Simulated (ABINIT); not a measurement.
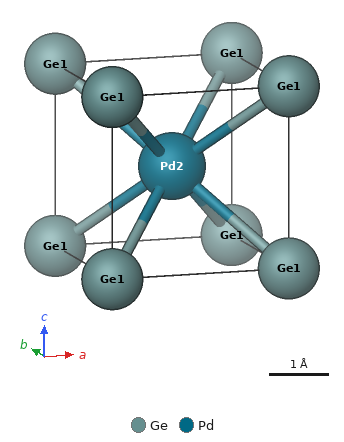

*The structure as given in the input (ball-and-stick view of the cell of the calculation, seen slightly off an axis; atoms are numbered from 1 in the order of the input). An atom can appear more than once, as a periodic image.*

Near neighbours in the periodic cell (some may lie outside the picture): Ge has 8 Pd at 2.75 Å; Pd has 8 Ge at 2.75 Å.

Geometry relaxation, with input and output: GePd (part 1 of 3)

System: GePd (2 atoms in the cell).
Method: Kohn-Sham DFT of a periodic cell, PBEsol, unnamed-code PAW PBE default generated set, frozen core, no spin polarisation (ABINIT 10.8.3).

The structure was built on a prototype by a generator; it need not be a known phase.

Output
```
.Version 10.8.3 of ABINIT
 Symmetries : space group Pm -3 m (#221); Bravais cP (primitive cubic)
================================================================================
 Values of the parameters that define the memory need of the present run
     intxc =       0    ionmov =       2      iscf =      17    lmnmax =      30
     lnmax =       8     mgfft =      24  mpssoang =       4    mqgrid =    3001
     natom =       2  nloc_mem =       2    nspden =       1   nspinor =       1
    nsppol =       1      nsym =      48    n1xccc =       1    ntypat =       2
    occopt =       3   xclevel =       2
       mpw =         794          nfft =       13824          nkpt =          20
 PAW method is used; the additional fine FFT grid is defined by:
   mgfftf=        36    nfftf =     46656
================================================================================
================================================================================

--------------------------------------------------------------------------------
------------- Echo of variables that govern the present computation ------------
--------------------------------------------------------------------------------
 -outvars: echo values of preprocessed input variables --------
            acell      5.9935876618E+00  5.9935876618E+00  5.9935876618E+00 Bohr
              amu      7.26100000E+01  1.06420000E+02
          chkprim           0
      chksymtnons           0
          dilatmx      1.08000000E+00
             ecut      1.54000000E+01 Hartree
           ecutsm      5.00000000E-01 Hartree
           ionmov           2
              ixc     -116133
         kptrlatt        6    0    0      0    6    0      0    0    6
          kptrlen      3.59615260E+01
            natom           2
            nband          20
            ngfft          24      24      24
          ngfftdg          36      36      36
             nkpt          20
            nstep          80
             nsym          48
            ntime          50
           ntypat           2
           occopt           3
          optcell           2
        pawecutdg      3.08000000E+01 Hartree
          pawovlp     -1.0000000000E+00
         pawxcdev           0
           prtden           0
        prtebands           0
           prteig           0
            prtwf           0
          spgroup         221
           tolmxf      2.00000000E-05
           tolsym      1.00000000E-06
           tolvrs      1.00000000E-10
           tsmear      1.83746611E-03 Hartree
            typat      1  2
           useylm           1
           xangst      0.0000000000E+00  0.0000000000E+00  0.0000000000E+00
                       1.5858350000E+00  1.5858350000E+00  1.5858350000E+00
            xcart      0.0000000000E+00  0.0000000000E+00  0.0000000000E+00
                       2.9967938309E+00  2.9967938309E+00  2.9967938309E+00
             xred      0.0000000000E+00  0.0000000000E+00  0.0000000000E+00
                       5.0000000000E-01  5.0000000000E-01  5.0000000000E-01
            znucl       32.00000   46.00000

================================================================================

 chkinp: Checking input parameters for consistency.

================================================================================
== DATASET  1 ==================================================================

--- !DatasetInfo
iteration_state: {dtset: 1, }
dimensions: {natom: 2, nkpt: 20, mband: 20, nsppol: 1, nspinor: 1, nspden: 1, mpw: 794, }
cutoff_energies: {ecut:  15.4, pawecutdg:  30.8, }
electrons: {nelect:   3.20000000E+01, charge:   0.00000000E+00, occopt:   3.00000000E+00, tsmear:   1.83746611E-03, }
meta: {optdriver: 0, ionmov: 2, optcell: 2, iscf: 17, paral_kgb: 0, }
...

 Real(R)+Recip(G) space primitive vectors, cartesian coordinates (Bohr,Bohr^-1):
 R(1)=  5.9935877  0.0000000  0.0000000  G(1)=  0.1668450  0.0000000  0.0000000
 R(2)=  0.0000000  5.9935877  0.0000000  G(2)=  0.0000000  0.1668450  0.0000000
 R(3)=  0.0000000  0.0000000  5.9935877  G(3)=  0.0000000  0.0000000  0.1668450
 Unit cell volume ucvol=  2.1530821E+02 bohr^3
 Angles (23,13,12)=  9.00000000E+01  9.00000000E+01  9.00000000E+01 degrees

 Coarse grid specifications (used for wave-functions):

 getcut: wavevector=  0.0000  0.0000  0.0000  ngfft=  24  24  24
         ecut(hartree)=     17.963   => boxcut(ratio)=   2.09882

 Fine grid specifications (used for densities):

 getcut: wavevector=  0.0000  0.0000  0.0000  ngfft=  36  36  36
         ecut(hartree)=     35.925   => boxcut(ratio)=   2.22613

 getcut : COMMENT -
  Note that boxcut > 2.2 ; recall that boxcut=Gcut(box)/Gcut(sphere) = 2
  is sufficient for exact treatment of convolution.
  Such a large boxcut is a waste : you could raise ecut
  e.g. ecut=   44.508303 Hartrees makes boxcut=2

--- Pseudopotential description ------------------------------------------------
- pspini: atom type   1  psp file is ./Ge.GGA_PBE-dft.xml
 Pseudopotential format is: paw10
 basis_size (lnmax)=  8 (lmn_size= 30), orbitals=   0   0   1   1   2   2   2   3
 Spheres core radius: rc_sph= 2.63805767
 Shapefunction is NUMERIC type: directly read from atomic data file
 Radius for shape functions =  2.63805767
 Compensation charge density is not taken into account in XC energy/potential

- pspini: atom type   2  psp file is ./Pd.GGA_PBE-dft.xml
 Pseudopotential format is: paw10
 basis_size (lnmax)=  7 (lmn_size= 25), orbitals=   0   0   1   1   2   2   3
 Spheres core radius: rc_sph= 2.63805767
 Shapefunction is NUMERIC type: directly read from atomic data file
 Radius for shape functions =  2.63805767
 Compensation charge density is not taken into account in XC energy/potential

   2.11933136E+03                                ecore*ucvol(ha*bohr**3)
--------------------------------------------------------------------------------

================================================================================

=== [ionmov= 2] Broyden-Fletcher-Goldfarb-Shanno method (forces)
================================================================================

--- Iteration: ( 1/50) Internal Cycle: (1/1)
--------------------------------------------------------------------------------

---SELF-CONSISTENT-FIELD CONVERGENCE--------------------------------------------

--- !BeginCycle
iteration_state: {dtset: 1, itime: 1, icycle: 1, }
solver: {iscf: 17, nstep: 80, nline: 4, wfoptalg: 10, }
tolerances: {tolvrs: 1.00E-10, }
...

     iter   Etot(hartree)      deltaE(h)  residm     nres2
 ETOT  1  -223.67318370179    -2.237E+02 1.971E+00 4.152E+01
 ETOT  2  -224.53552286342    -8.623E-01 9.463E-02 5.878E+01
 ETOT  3  -224.35807976741     1.774E-01 1.072E-02 4.267E+00
 ETOT  4  -224.34814616564     9.934E-03 2.857E-03 6.164E-02
 ETOT  5  -224.34825375527    -1.076E-04 7.950E-04 2.227E-02
 ETOT  6  -224.34819239667     6.136E-05 3.443E-04 8.449E-04
 ETOT  7  -224.34819019273     2.204E-06 3.377E-04 1.243E-04
 ETOT  8  -224.34819005427     1.385E-07 4.578E-05 2.964E-05
 ETOT  9  -224.34818998061     7.366E-08 8.115E-05 3.816E-07
 ETOT 10  -224.34818998077    -1.571E-10 2.632E-05 4.859E-08
 ETOT 11  -224.34818998065     1.125E-10 3.097E-05 8.421E-10
 ETOT 12  -224.34818998065     7.674E-13 1.111E-05 7.750E-11

 At SCF step   12       nres2   =  7.75E-11 < tolvrs=  1.00E-10 =>converged.

 Cartesian components of stress tensor (hartree/bohr^3)
  sigma(1 1)=  2.16992829E-04  sigma(3 2)=  0.00000000E+00
  sigma(2 2)=  2.16992829E-04  sigma(3 1)=  0.00000000E+00
  sigma(3 3)=  2.16992829E-04  sigma(2 1)=  0.00000000E+00

--- !ResultsGS
iteration_state: {dtset: 1, itime: 1, icycle: 1, }
comment   : Summary of ground state results
lattice_vectors:
- [  5.9935877,   0.0000000,   0.0000000, ]
- [  0.0000000,   5.9935877,   0.0000000, ]
- [  0.0000000,   0.0000000,   5.9935877, ]
lattice_lengths: [   5.99359,    5.99359,    5.99359, ]
lattice_angles: [ 90.000,  90.000,  90.000, ] # degrees, (23, 13, 12)
lattice_volume:   2.1530821E+02
convergence: {deltae:  7.674E-13, res2:  7.750E-11, residm:  1.111E-05, diffor: null, }
etotal    :  -2.24348190E+02
entropy   :   0.00000000E+00
fermie    :   2.83672023E-01
cartesian_stress_tensor: # hartree/bohr^3
- [  2.16992829E-04,   0.00000000E+00,   0.00000000E+00, ]
- [  0.00000000E+00,   2.16992829E-04,   0.00000000E+00, ]
- [  0.00000000E+00,   0.00000000E+00,   2.16992829E-04, ]
pressure_GPa:  -6.3841E+00
xred      :
- [  0.0000E+00,   0.0000E+00,   0.0000E+00, Ge]
- [  5.0000E-01,   5.0000E-01,   5.0000E-01, Pd]
cartesian_forces: # hartree/bohr
- [ -0.00000000E+00,  -0.00000000E+00,  -0.00000000E+00, ]
- [ -0.00000000E+00,  -0.00000000E+00,  -0.00000000E+00, ]
force_length_stats: {min:   0.00000000E+00, max:   0.00000000E+00, mean:   0.00000000E+00, }
...

 Integrated electronic density in atomic spheres:
 ------------------------------------------------
 Atom  Sphere_radius  Integrated_density
    1        2.63806         13.08836220
    2        2.63806         17.30543818

---OUTPUT-----------------------------------------------------------------------

 Cartesian coordinates (xcart) [bohr]
  0.00000000000000E+00  0.00000000000000E+00  0.00000000000000E+00
  2.99679383087897E+00  2.99679383087897E+00  2.99679383087897E+00
 Reduced coordinates (xred)
  0.00000000000000E+00  0.00000000000000E+00  0.00000000000000E+00
  5.00000000000000E-01  5.00000000000000E-01  5.00000000000000E-01
 Cartesian forces (fcart) [Ha/bohr]; max,rms= 0.00000E+00 0.00000E+00 (free atoms)
 -0.00000000000000E+00 -0.00000000000000E+00 -0.00000000000000E+00
 -0.00000000000000E+00 -0.00000000000000E+00 -0.00000000000000E+00
 Gradient of E wrt nuclear positions in reduced coordinates (gred)
  0.00000000000000E+00  0.00000000000000E+00  0.00000000000000E+00
  0.00000000000000E+00  0.00000000000000E+00  0.00000000000000E+00
 Scale of Primitive Cell (acell) [bohr]
  5.99358766175794E+00  5.99358766175794E+00  5.99358766175794E+00
 Real space primitive translations (rprimd) [bohr]
  5.99358766175794E+00  0.00000000000000E+00  0.00000000000000E+00
  0.00000000000000E+00  5.99358766175794E+00  0.00000000000000E+00
  0.00000000000000E+00  0.00000000000000E+00  5.99358766175794E+00
 Unitary Cell Volume (ucvol) [Bohr^3]=  2.15308207331665E+02
 Angles (23,13,12)= [degrees]
  9.00000000000000E+01  9.00000000000000E+01  9.00000000000000E+01
 Lengths [Bohr]
  5.99358766175794E+00  5.99358766175794E+00  5.99358766175794E+00
 Stress tensor in cartesian coordinates (strten) [Ha/bohr^3]
  2.16992828669611E-04  0.00000000000000E+00  0.00000000000000E+00
  0.00000000000000E+00  2.16992828669584E-04  0.00000000000000E+00
  0.00000000000000E+00  0.00000000000000E+00  2.16992828669604E-04
 Total energy (etotal) [Ha]= -2.24348189980653E+02

--- Iteration: ( 2/50) Internal Cycle: (1/1)
--------------------------------------------------------------------------------

---SELF-CONSISTENT-FIELD CONVERGENCE--------------------------------------------

--- !BeginCycle
iteration_state: {dtset: 1, itime: 2, icycle: 1, }
solver: {iscf: 17, nstep: 80, nline: 4, wfoptalg: 10, }
tolerances: {tolvrs: 1.00E-10, }
...

     iter   Etot(hartree)      deltaE(h)  residm     nres2
 ETOT  1  -224.36688071447    -2.244E+02 5.371E-04 5.685E+00
 ETOT  2  -224.36388381484     2.997E-03 2.202E-04 6.176E+00
 ETOT  3  -224.34937498881     1.451E-02 1.419E-03 1.359E-01
 ETOT  4  -224.34901406468     3.609E-04 7.773E-05 1.755E-02
 ETOT  5  -224.34894968959     6.438E-05 1.178E-04 6.316E-04
 ETOT  6  -224.34895237425    -2.685E-06 9.467E-06 1.492E-04
 ETOT  7  -224.34895244287    -6.862E-08 7.648E-08 2.319E-05
 ETOT  8  -224.34895232236     1.205E-07 7.399E-08 2.872E-07
 ETOT  9  -224.34895232250    -1.463E-10 2.335E-08 2.895E-08
 ETOT 10  -224.34895232249     1.631E-11 2.542E-09 2.023E-09
 ETOT 11  -224.34895232248     5.031E-12 4.801E-09 1.250E-10
 ETOT 12  -224.34895232248     1.279E-12 7.139E-10 6.049E-13

 At SCF step   12       nres2   =  6.05E-13 < tolvrs=  1.00E-10 =>converged.

 Cartesian components of stress tensor (hartree/bohr^3)
  sigma(1 1)=  1.46804851E-04  sigma(3 2)=  0.00000000E+00
  sigma(2 2)=  1.46804851E-04  sigma(3 1)=  0.00000000E+00
  sigma(3 3)=  1.46804851E-04  sigma(2 1)=  0.00000000E+00

--- !ResultsGS
iteration_state: {dtset: 1, itime: 2, icycle: 1, }
comment   : Summary of ground state results
lattice_vectors:
- [  5.9545707,   0.0000000,   0.0000000, ]
- [  0.0000000,   5.9545707,   0.0000000, ]
- [  0.0000000,   0.0000000,   5.9545707, ]
lattice_lengths: [   5.95457,    5.95457,    5.95457, ]
lattice_angles: [ 90.000,  90.000,  90.000, ] # degrees, (23, 13, 12)
lattice_volume:   2.1113069E+02
convergence: {deltae:  1.279E-12, res2:  6.049E-13, residm:  7.139E-10, diffor: null, }
etotal    :  -2.24348952E+02
entropy   :   0.00000000E+00
fermie    :   2.93451811E-01
cartesian_stress_tensor: # hartree/bohr^3
- [  1.46804851E-04,   0.00000000E+00,   0.00000000E+00, ]
- [  0.00000000E+00,   1.46804851E-04,   0.00000000E+00, ]
- [  0.00000000E+00,   0.00000000E+00,   1.46804851E-04, ]
pressure_GPa:  -4.3191E+00
xred      :
- [  0.0000E+00,   0.0000E+00,   0.0000E+00, Ge]
- [  5.0000E-01,   5.0000E-01,   5.0000E-01, Pd]
cartesian_forces: # hartree/bohr
- [ -0.00000000E+00,  -0.00000000E+00,  -0.00000000E+00, ]
- [ -0.00000000E+00,  -0.00000000E+00,  -0.00000000E+00, ]
force_length_stats: {min:   0.00000000E+00, max:   0.00000000E+00, mean:   0.00000000E+00, }
...

 Integrated electronic density in atomic spheres:
 ------------------------------------------------
 Atom  Sphere_radius  Integrated_density
    1        2.63806         13.11442394
    2        2.63806         17.32456976

---OUTPUT-----------------------------------------------------------------------

 Cartesian coordinates (xcart) [bohr]
  0.00000000000000E+00  0.00000000000000E+00  0.00000000000000E+00
  2.97728534776991E+00  2.97728534776991E+00  2.97728534776991E+00
 Reduced coordinates (xred)
  0.00000000000000E+00  0.00000000000000E+00  0.00000000000000E+00
  5.00000000000000E-01  5.00000000000000E-01  5.00000000000000E-01
 Cartesian forces (fcart) [Ha/bohr]; max,rms= 0.00000E+00 0.00000E+00 (free atoms)
 -0.00000000000000E+00 -0.00000000000000E+00 -0.00000000000000E+00
 -0.00000000000000E+00 -0.00000000000000E+00 -0.00000000000000E+00
 Gradient of E wrt nuclear positions in reduced coordinates (gred)
  0.00000000000000E+00  0.00000000000000E+00  0.00000000000000E+00
  0.00000000000000E+00  0.00000000000000E+00  0.00000000000000E+00
 Scale of Primitive Cell (acell) [bohr]
  5.95457069553982E+00  5.95457069553982E+00  5.95457069553981E+00
 Real space primitive translations (rprimd) [bohr]
  5.95457069553982E+00  0.00000000000000E+00  0.00000000000000E+00
  0.00000000000000E+00  5.95457069553982E+00  0.00000000000000E+00
  0.00000000000000E+00  0.00000000000000E+00  5.95457069553981E+00
 Unitary Cell Volume (ucvol) [Bohr^3]=  2.11130690150983E+02
 Angles (23,13,12)= [degrees]
  9.00000000000000E+01  9.00000000000000E+01  9.00000000000000E+01
 Lengths [Bohr]
  5.95457069553982E+00  5.95457069553982E+00  5.95457069553981E+00
 Stress tensor in cartesian coordinates (strten) [Ha/bohr^3]
  1.46804850863179E-04  0.00000000000000E+00  0.00000000000000E+00
  0.00000000000000E+00  1.46804850863269E-04  0.00000000000000E+00
  0.00000000000000E+00  0.00000000000000E+00  1.46804850863283E-04
 Total energy (etotal) [Ha]= -2.24348952322481E+02

 Difference of energy with previous step (new-old):
           Absolute (Ha)=-7.62342E-04
           Relative     =-3.39802E-06

--- Iteration: ( 3/50) Internal Cycle: (1/1)
--------------------------------------------------------------------------------

---SELF-CONSISTENT-FIELD CONVERGENCE--------------------------------------------

--- !BeginCycle
iteration_state: {dtset: 1, itime: 3, icycle: 1, }
solver: {iscf: 17, nstep: 80, nline: 4, wfoptalg: 10, }
tolerances: {tolvrs: 1.00E-10, }
...

     iter   Etot(hartree)      deltaE(h)  residm     nres2
 ETOT  1  -224.41420407142    -2.244E+02 6.984E-02 2.091E+01
 ETOT  2  -224.39444524159     1.976E-02 1.087E-03 1.915E+01
 ETOT  3  -224.35161599173     4.283E-02 5.183E-03 6.723E-01
 ETOT  4  -224.34969868053     1.917E-03 3.065E-04 6.782E-02
 ETOT  5  -224.34949993251     1.987E-04 4.294E-04 4.136E-03
 ETOT  6  -224.34950609410    -6.162E-06 1.097E-05 1.042E-03
 ETOT  7  -224.34950493741     1.157E-06 6.350E-07 1.054E-04
 ETOT  8  -224.34950453940     3.980E-07 2.662E-07 8.897E-07
 ETOT  9  -224.34950454208    -2.683E-09 6.819E-08 1.978E-07
 ETOT 10  -224.34950454124     8.453E-10 3.941E-09 5.025E-09
 ETOT 11  -224.34950454126    -2.612E-11 3.269E-09 9.878E-11

 At SCF step   11       nres2   =  9.88E-11 < tolvrs=  1.00E-10 =>converged.

 Cartesian components of stress tensor (hartree/bohr^3)
  sigma(1 1)= -1.94023064E-05  sigma(3 2)=  0.00000000E+00
  sigma(2 2)= -1.94023064E-05  sigma(3 1)=  0.00000000E+00
  sigma(3 3)= -1.94023064E-05  sigma(2 1)=  0.00000000E+00
```

The PBEsol cell relaxation behind this (2 atoms in its input) needed 97 s of wall time on one thread of AMD EPYC 9R45 (Zen 5). The command was `abinit run.abi > log 2>&1`. The host was shared, so the time is rough.
